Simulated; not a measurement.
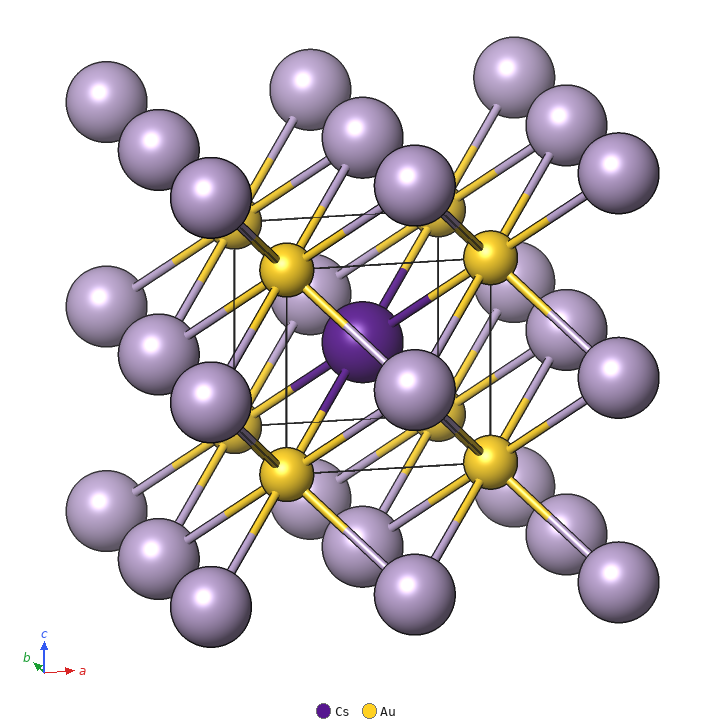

The figure gives a ball-and-stick picture of the atoms, viewed slightly off an axis. The conventional unit cell is outlined; an atom on or near a face, edge or corner is repeated at each equivalent position. Bonds that leave the box are completed with the atoms at their other ends, in fainter colours.

CsAu, caesium chloride (CsCl, B2) type, space group Pm-3m (No. 221), a = 4.373 Å, b = 4.373 Å, c = 4.373 Å, α = 90.00°, β = 90.00°, γ = 90.00°. It goes back to a structure based on an entry of the Crystallography Open Database. Earlier steps of the study may have refined or changed the cell and positions. It was the input of a calculation with the program.

This one geometry was computed with an electronic-structure code (DFT, plane waves, PAW) at three levels of theory: PBE, PBE with spin-orbit coupling and r2SCAN.

How does the band gap change with the level of theory?

Answer. PBE with spin-orbit coupling: a gap of 1.06 eV, indirect; PBE: a gap of 1.08 eV, indirect; r2SCAN: a gap of 1.41 eV, indirect.

Collect the results in a table.

Answer.
| level | cutoff (eV) | k-mesh of the run's cell | gap (eV) | pressure (GPa) |
| --- | --- | --- | --- | --- |
| PBE | 420 | 6×6×6 | 1.08 | 0.0 |
| PBE with spin-orbit coupling | 420 | 6×6×6 | 1.06 | -0.1 |
| r2SCAN | 500 | 6×6×6 | 1.41 | -0.8 |

Gaps are taken on the k-mesh, the band path or extra points of each run.

Wall time of the runs with 2 atoms in the input: PBE single point, 7.8 s; PBE single point with spin-orbit coupling, 10 s; r2SCAN single point, 10 s. They ran on one thread of AMD EPYC 9R45 (Zen 5). Launch command: `dft run input.yaml --threads 1 --pin off --max-ram 2048MiB --backend cpu --events-out ev --progress --plain --runs-dir out`. This isn't a like-for-like benchmark. The hosts were shared, so the times are rough. The program was a development build.
